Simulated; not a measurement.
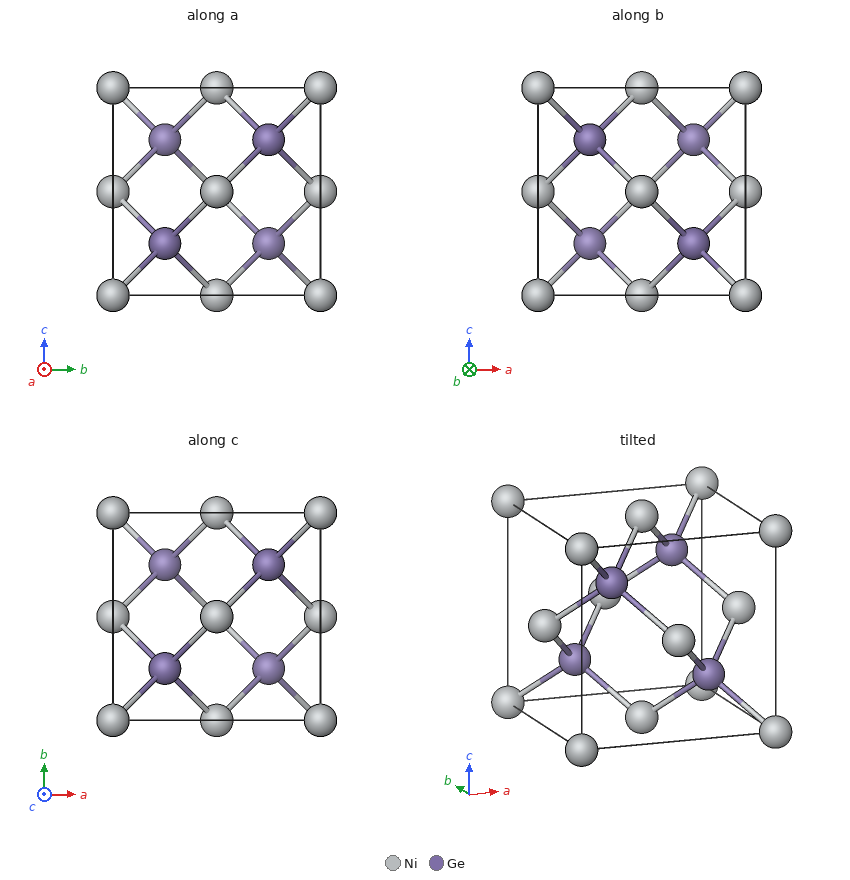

A ball-and-stick picture of a crystal structure, seen along the a axis, along the b axis, along the c axis and slightly off an axis. The parallelepiped is the conventional unit cell.

Lattice parameters: a = 5.721 Å, b = 5.721 Å, c = 5.721 Å, α = 90.00°, β = 90.00°, γ = 90.00°. Put a along x and b in the xy plane.

From the views, write a POSCAR file.

Answer.
```
Ni Ge
1.0
     5.721    0.000    0.000
     0.000    5.721    0.000
     0.000    0.000    5.721
Ni Ge
4 4
Direct
  0.0000 0.0000 0.0000
  0.0000 0.5000 0.5000
  0.5000 0.0000 0.5000
  0.5000 0.5000 0.0000
  0.2500 0.2500 0.7500
  0.2500 0.7500 0.2500
  0.7500 0.2500 0.2500
  0.7500 0.7500 0.7500
```

Origin of the cell: a structure type filled with these elements by a generator (whether the compound takes this form wasn't checked). Earlier steps of the study, as a rule a relaxation of our own, may have changed the cell and positions, so they can lie some per cent off the listed ones. It was run through an electronic-structure code as a DFT input.

At this level of theory the run's own cell isn't at rest (stretched, at -14 GPa), so its distances can differ from those at equilibrium, the more so the softer the solid.

Timing: the PBEsol single point behind this (2 atoms in its input) took 56 s of wall time on one thread of Arm Neoverse V1, with a peak memory of 0.47 GiB. The command was `dft run input.yaml --threads 1 --pin off --max-ram 2560MiB --backend cpu --events-out ev --progress --plain --runs-dir out`. The host was shared, so the time is rough. The program was a development build.
